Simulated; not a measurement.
**Run report: SnO, single-point calculation**

The run: single-point calculation of SnO (Imm2, 2 atoms in the cell). Method and program: DFT, PBE, plane waves, PAW, no spin polarisation.

The structure was built on a prototype by a generator. The geometry comes from this level: r2SCAN (a point of a series of strains). It belongs to a series of runs on one base structure; here: shear_xy strain +0.5%.

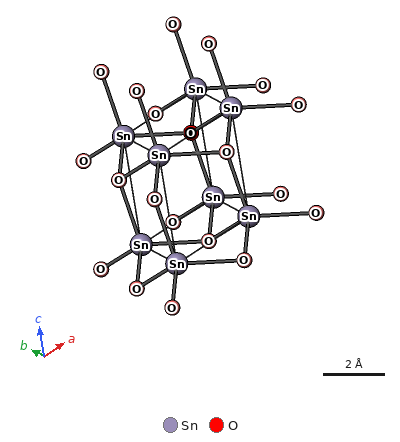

*The input geometry (ball-and-stick view of the reduced cell, seen slightly off an axis; neighbours outside the cell are drawn fainter).*

Near neighbours in the crystal (not all of them lie inside the picture): Sn has 4 O at 2.34 to 2.35 Å; O has 4 Sn at 2.34 to 2.35 Å.

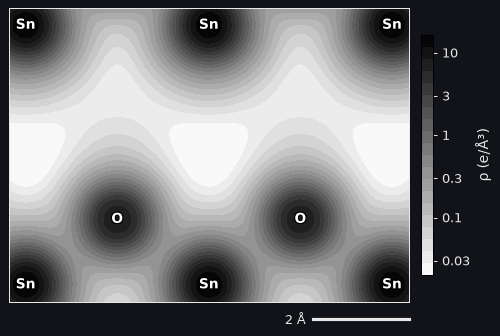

*Valence electron density on the (010) plane of the conventional cell.*

Atoms in the plane: Sn and O. Sn–O (2.35 Å): ρ at the midpoint is about 0.38 e/Å³. Away from the nuclei the density in this plane falls to 0.02 e/Å³ at its lowest. The fields are those of the smooth PAW valence density.

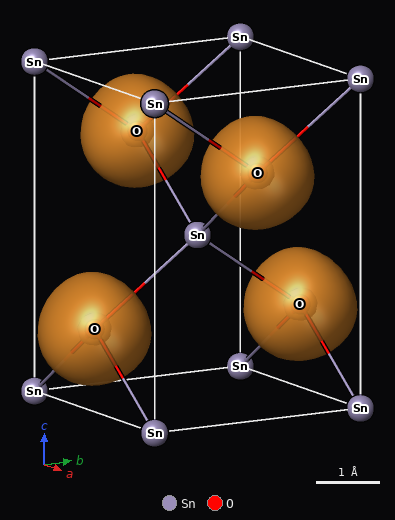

*Isosurface of the electron localisation function at 0.6 (orange), seen at an oblique angle. Only the valence region is drawn (cores and ρ < 0.01 e/Å³ removed). Sticks mark near contacts. The outline is the cell set on symmetry axes.*

Values along some short contacts: Sn–O (2.34 Å): the ELF is about 0.20 at the midpoint.

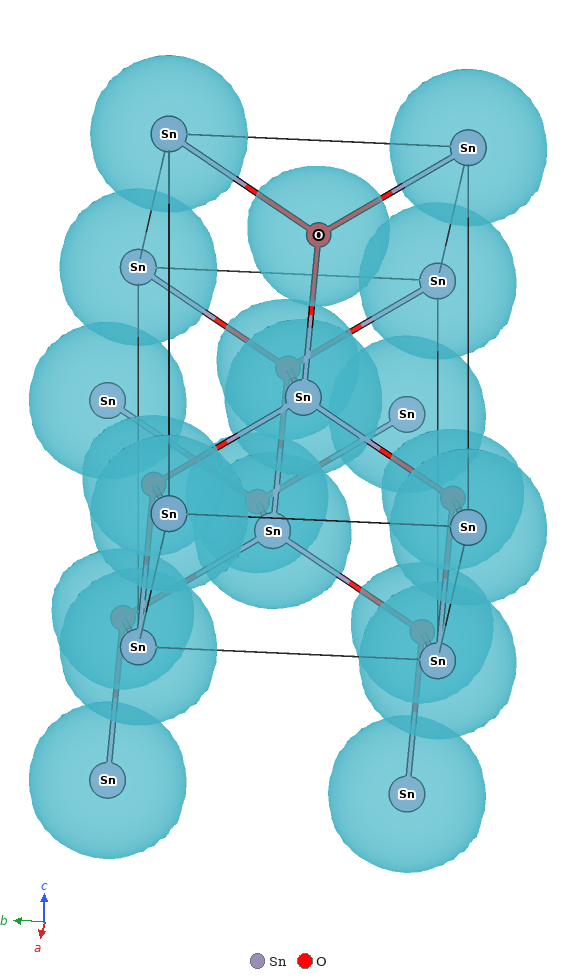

*Isosurface of the valence electron density at 0.5 e/Å³ (cyan), seen at an oblique angle. Sticks mark near contacts. The outline is the cell set on symmetry axes.*

At this value the density breaks into separate islands; it holds about 75 % of the electrons treated as valence (semicore included). It is pinched off along the Sn–O (2.34 Å) contacts. On the grid the lowest density along these lines, outside the cores, is 0.38 e/Å³ (Sn–O, 2.34 Å).

The input that produced these results follows, with the program's output.

### Input
```yaml
crystal:
  lattice:
    - [0.0060934831, 2.7082147278, 2.7082147278]
    - [2.7082147278, 0.0060934831, 2.7082147278]
    - [2.714308211, 2.714308211, 1.0e-10]
  atoms:
    - { symbol: Sn, position: [0.001067096, 0.001067096, -0.001067096] }
    - { symbol: O, position: [0.248932904, 0.248932904, 0.251067096] }
kpoints:
  mp_grid: { grid: [8, 8, 8] }
  band_path:
    path:
      - [0.0, 0.0, 0.0]
      - [-0.5, -0.5, 0.0]
      - [-0.375, -0.375, 0.25]
      - [-0.375, 0.0, 0.375]
      - [0.0, 0.0, 0.5]
      - [-0.5, -0.25, 0.25]
      - [-0.5, -0.4, 0.1]
      - [0.25, -0.25, -0.5]
      - [0.0, 0.5, 0.5]
    npoints: 1
hamiltonian:
  xc: pbe
scf:
  occupations: { method: fermi_dirac, width: 0.02 }
  n_extra_bands: 4
output:
  forces: true
  stress: true
  eigenvalues: true
  write_density: true
  write_potential: true
  elf: true
  volumetric_format: npy
```

Run as:
```bash
dft run input.yaml --threads 4 --pin off --max-ram 3686MiB --backend cpu --events-out ev --progress --plain --runs-dir out
```

### Output
```
scf.n_extra_bands = 4 over 10 filled bands (N_el = 20.0): the run solves 14 bands
Engine: dft, x86_64-unknown-linux-gnu
Pseudopotentials: kind: paw
Pseudopotential: Sn, paw, valence charge 14, recommended cutoff 420 eV (normal), Sn.paw
Pseudopotential: O, paw, valence charge 6, recommended cutoff 420 eV (normal), O.paw
Functional definition: PBE
  parameter kappa = 0.804
  parameter beta = 0.06672455060314922
  exchange = pbe_x(kappa = kappa, mu = beta*pi^2/3)
  correlation = pbe_c(beta = beta)
Crystal: 2 atoms, lattice volume = 39.726 Å³
Basis set: ecut = 420 eV, 749 PW (Γ), exchange–correlation on 54×54×54 points (8 copies of the dense FFT grid, shifted against one another)
Bands: 14, of which v1, the nominal top of the filled ones, is band 10 counted from 1 (9 counted from 0)
Symmetry: 4 space group operations
Space group: Imm2 (ITA 44), of the structure as read, at distance tolerance 3.4e-5 Å
k-points: 95 of 512 (time reversal used)
Non-local potential: Sn, projectors of the file, l = 0: 2, l = 1: 2, l = 2: 2, l = 3: 2
Non-local potential: O, projectors of the file, l = 0: 2, l = 1: 2, l = 2: 1
PAW form: soft (Blöchl's): semilocal exchange-correlation on the pseudo side does not see the compensation charge
PAW one-centre angular grid: Sn, 590 points (default); XC on 64 Gauss nodes
PAW one-centre angular grid: O, 110 points (default); XC on 64 Gauss nodes
Initial density: superposition of atomic densities (neutral atoms: chi_scale 0, normalization atom), corrected by the library's trained network
Initial wavefunctions: pseudopotential atomic-orbital guess
Functional: x = pbe(κ = 0.804, μ = 0.2195149727645171), c = pbe(β = 0.06672455060314922)
SCF iter   1: F=—  HF=-6590.776342 eV  |F-HF|=—  |Δ(HF+E_count)|=         —  Δρ=6.66e-3  dr2=1.99e-2  ethr=1.77e-3  ⟨swp⟩=5.9  Hψ=7441  notcnv=0
preconditioner: auto → none  [insulator: Δε(μ)=0.068 eV  Ē_g=19.031 eV  σ=0.020 eV  W_gap=0.62  n_scr=14 (ndim 8)  ℏωp=26.3 eV  f_vac=0.025  D(μ)=0.65/eV (n_scr^D=0)  ε∞_Penn≈2.9]
SCF iter   2: F=—  HF=-6590.780147 eV  |F-HF|=—  |Δ(HF+E_count)|=   3.81e-3  Δρ=1.05e-2  dr2=4.21e-2  ethr=9.97e-5  ⟨swp⟩=2.3  Hψ=2977  notcnv=0
SCF iter   3: F=—  HF=-6590.772212 eV  |F-HF|=—  |Δ(HF+E_count)|=   7.94e-3  Δρ=7.34e-4  dr2=9.63e-5  ethr=9.97e-5  ⟨swp⟩=2.0  Hψ=2052  notcnv=0
SCF iter   4: F=—  HF=-6590.772413 eV  |F-HF|=—  |Δ(HF+E_count)|=   2.01e-4  Δρ=2.64e-4  dr2=2.73e-5  ethr=4.82e-7  ⟨swp⟩=3.1  Hψ=2649  notcnv=0
SCF iter   5: F=—  HF=-6590.772410 eV  |F-HF|=—  |Δ(HF+E_count)|=   2.50e-6  Δρ=5.62e-5  dr2=1.10e-6  ethr=1.36e-7  ⟨swp⟩=2.0  Hψ=2282  notcnv=0
SCF iter   6: F=—  HF=-6590.772411 eV  |F-HF|=—  |Δ(HF+E_count)|=   6.95e-7  Δρ=1.90e-5  dr2=1.60e-7  ethr=5.00e-10  ⟨swp⟩=10.1  Hψ=9605  notcnv=0
SCF iter   7: F=-6590.772411 eV  HF=-6590.772411 eV  |F-HF|=2.51e-9  |Δ(HF+E_count)|=   2.57e-8  Δρ=4.40e-6  dr2=9.66e-9  ethr=5.00e-10  ⟨swp⟩=8.3  Hψ=7541  notcnv=0
SCF 1 converged in 7 iterations: F = -6590.772411 eV  dr2 = 9.66e-9
  greatest PAW one-centre occupation: 0.992 electrons in one spin orbital (limit 2), on the Sn atom at site 0 (counted from 0), in its partial waves of l = 2
NSCF: frozen V_eff on 9 k-points
SCF converged after 7 iterations
Free energy (F): -6590.772411 eV
Harris-Foulkes:  -6590.772411 eV  (|F-HF|=2.51e-9)
Internal energy: -6590.771768 eV  (E = F + TS)
E sigma→0 (E₀):  -6590.772090 eV
Entropy (-TS):   -0.000643 eV (-0.321 meV/atom)
Fermi energy:    8.658543 eV
--- Per-component energies (eV) ---
  E_band       = -118.081764
  E_kinetic    = 359.135661
  E_local      = -1332.442480  (includes V_loc(G=0)·N_el)
  E_nonlocal   = 15.208314
  E_hartree    = 707.864684
  E_xc         = -456.854051
  E_vxc        = -190.392096  (∫ρ·V_xc dr)
  E_paw        = -4290.677568  (= ΣΔE_a)
  E_vpaw       = -385.321299  (= ΣTr[D̂ρ^β])
  E_aug_tail   = 0.002326  (compensation charges beyond the density's cutoff)
  E_ewald      = -1593.008654
  E_smearing   = -0.000643  (= −TS)
  E_closure    = 0.000000  (closes the sum)
  Σ components = -6590.772411   (vs F -6590.772411, Δ=0.00e0)
--- Forces (eV/Å), atoms counted from 1 ---
  atom   1  Sn    -0.00000000    -0.00000000     0.00224907
  atom   2  O      0.00000000     0.00000000    -0.00229649
  max |Σ_I F_I| component: 4.74e-5 eV/Å
--- Stress (GPa, compression-positive) ---
        2.377249       0.348511       0.000000
        0.348511       2.377249       0.000000
        0.000000       0.000000       2.382356
  P = ⅓ Tr σ = 2.3790 GPa (23.790 kbar)
--- Band table (eV; the first three rows and the last of 95) ---
  k-point 0: bands = ["-13.1394", "-13.1391", "-13.1386", "-13.0930", "-13.0930", "-10.3353", "2.3187", "4.9433", "4.9585", "4.9742", "13.0853", "13.1015", "13.1181", "17.6769"]
  k-point 1: bands = ["-13.1587", "-13.1349", "-13.1341", "-13.0927", "-13.0926", "-10.2503", "2.0081", "4.8847", "4.9066", "5.2363", "12.2560", "13.1759", "13.1876", "18.3668"]
  k-point 2: bands = ["-13.2036", "-13.1280", "-13.1270", "-13.0881", "-13.0879", "-10.0380", "1.3789", "4.7286", "4.7522", "5.7692", "11.0851", "13.2786", "13.2915", "17.7337"]
  k-point 94: bands = ["-13.3274", "-13.1221", "-13.0731", "-13.0730", "-13.0708", "-9.5399", "0.8033", "3.7554", "3.8000", "7.9749", "8.4836", "13.8491", "13.8573", "14.0337"]
```

### File bands.tsv
```
# k_distance	band_0	band_1	band_2	band_3	band_4	band_5	band_6	band_7	band_8	band_9	band_10	band_11	band_12	band_13
# fermi_ev = 8.658543
# lock_threshold_ev = 1e-6
# [0, 0, 0] at k_distance = 0.000000
# [-0.5, -0.5, 0] at k_distance = 1.160023
# [-0.375, -0.375, 0.25] at k_distance = 1.569233
# [-0.375, 0, 0.375] at k_distance = 2.280669
# [0, 0, 0.5] at k_distance = 2.992104
# [-0.5, -0.25, 0.25] at k_distance = 3.812368
# [-0.5, -0.4, 0.1] at k_distance = 4.160378
# [0.25, -0.25, -0.5] at k_distance = 6.388716
# [0, 0.5, 0.5] at k_distance = 8.780183
# levels_relative_to = fermi_ev
# free_energy_ev = -6590.772411
# largest_residual_norms_ev = 3.760e-4 3.204e-4 3.508e-4 3.350e-4 3.535e-4 1.960e-4 6.342e-4 9.705e-4 1.184e-3 1.034e-3 1.196e-3 1.732e-3 1.250e-3 1.932e-3
0.000000	-21.797986	-21.797689	-21.797158	-21.751588	-21.751545	-18.993881	-6.339872	-3.715256	-3.700059	-3.684313	4.426786	4.442962	4.459571	9.018320
1.160023	-21.985987	-21.780664	-21.731594	-21.731546	-21.729331	-18.198451	-7.855216	-4.903128	-4.858574	-0.683687	-0.174894	5.190571	5.198740	5.375191
1.569233	-21.960325	-21.773778	-21.749875	-21.742657	-21.736466	-18.202572	-7.763833	-5.540582	-4.620645	-0.334636	0.675840	3.373705	5.033430	6.768801
2.280669	-21.960488	-21.773278	-21.750246	-21.742733	-21.736545	-18.201869	-7.753168	-5.526613	-4.641623	-0.366767	0.695816	3.357289	5.032938	6.789772
2.992104	-21.922158	-21.785606	-21.784508	-21.730936	-21.730862	-18.374988	-8.059448	-4.134088	-4.108141	-2.406954	1.616429	4.574204	4.616110	8.510258
3.812368	-21.956150	-21.768860	-21.768123	-21.741498	-21.730698	-18.182213	-7.703583	-5.273374	-5.232426	0.010439	1.275802	2.566603	4.412713	7.843761
4.160378	-21.976728	-21.777197	-21.743245	-21.733671	-21.730409	-18.192830	-7.806349	-5.036344	-4.994296	-0.218326	-0.090035	4.423821	4.694127	6.306325
6.388716	-21.956102	-21.768582	-21.768402	-21.741478	-21.730723	-18.182266	-7.703461	-5.268766	-5.237103	0.011033	1.274385	2.567815	4.412422	7.843324
8.780183	-21.985884	-21.780666	-21.731621	-21.731574	-21.729287	-18.198558	-7.855079	-4.881047	-4.880612	-0.678819	-0.179801	5.184433	5.194626	5.385389
```

### File rho_z.tsv
```
# z_ang	rho[e/angstrom^3]
# format = dft-planar-average/11
# lattice	0.006093483	2.708214728	2.708214728
# lattice	2.708214728	0.006093483	2.708214728
# lattice	2.714308211	2.714308211	0.000000000
# sites	2
# site	50	-0.000000000	-0.000000000	0.005779850
# site	8	1.357154105	1.357154105	1.348327514
0.000000	1.095185e0
0.142171	1.079109e0
0.284342	9.979597e-1
0.426512	9.021470e-1
0.568683	8.285108e-1
0.710854	7.810381e-1
0.853025	7.412009e-1
0.995196	6.876501e-1
1.137366	6.079228e-1
1.279537	5.025053e-1
1.421708	3.854941e-1
1.563879	2.787255e-1
1.706050	1.979382e-1
1.848220	1.442917e-1
1.990391	1.109168e-1
2.132562	9.212339e-2
2.274733	8.454987e-2
2.416904	8.626511e-2
2.559074	9.755862e-2
2.701245	1.211498e-1
2.843416	1.627504e-1
2.985587	2.314422e-1
3.127758	3.373534e-1
3.269928	4.862746e-1
3.412099	6.709252e-1
3.554270	8.633164e-1
3.696441	1.018738e0
```

### File v_z.tsv
```
# z_ang	v_es[eV]	v_tot[eV]
# format = dft-planar-average/11
# xc	pbe
# density_cutoff_ev	1680
# datasets	Sn=:simpson_from_first_knot:soft	O=:simpson_from_first_knot:soft
# lattice	0.006093483	2.708214728	2.708214728
# lattice	2.708214728	0.006093483	2.708214728
# lattice	2.714308211	2.714308211	0.000000000
# sites	2
# site	50	-0.000000000	-0.000000000	0.005779850
# site	8	1.357154105	1.357154105	1.348327514
0.000000	6.960166e0	-5.810072e0
0.142171	6.425818e0	-6.569277e0
0.284342	5.085805e0	-7.931535e0
0.426512	3.490743e0	-9.356210e0
0.568683	2.144565e0	-1.035983e1
0.710854	1.351193e0	-1.070758e1
0.853025	1.340933e0	-1.021565e1
0.995196	2.155669e0	-8.878181e0
1.137366	3.581357e0	-6.916841e0
1.279537	5.262119e0	-4.644868e0
1.421708	6.876818e0	-2.382457e0
1.563879	8.350349e0	-2.170612e-1
1.706050	9.650157e0	1.777279e0
1.848220	1.043767e1	3.176593e0
1.990391	1.058771e1	3.799923e0
2.132562	1.045201e1	3.898091e0
2.274733	1.010946e1	3.560464e0
2.416904	9.550216e0	2.965676e0
2.559074	8.716081e0	2.009745e0
2.701245	7.612366e0	5.345412e-1
2.843416	6.450492e0	-1.187493e0
2.985587	5.544151e0	-2.789241e0
3.127758	5.114436e0	-4.047504e0
3.269928	5.213237e0	-4.834162e0
3.412099	5.702655e0	-5.222232e0
3.554270	6.339981e0	-5.373144e0
3.696441	6.824760e0	-5.511182e0
```

### Results in brief

| quantity | value |
| --- | --- |
| outcome | converged |
| space group (tolerance 0.01 Å) | Imm2 (44) |
| electrons treated | 20 |
| free energy | −6590.7724 eV |
| Fermi energy | 8.659 eV |
| band gap | none (metallic) |
| pressure | 2.38 GPa |
| largest force (length of the vector) | 0.002 eV/Å |
| hardware | 4 threads of an x86-64 CPU, shared host |
| wall time | 5.8 s (CPU time 15 s) |
| peak memory | 0.41 GiB |
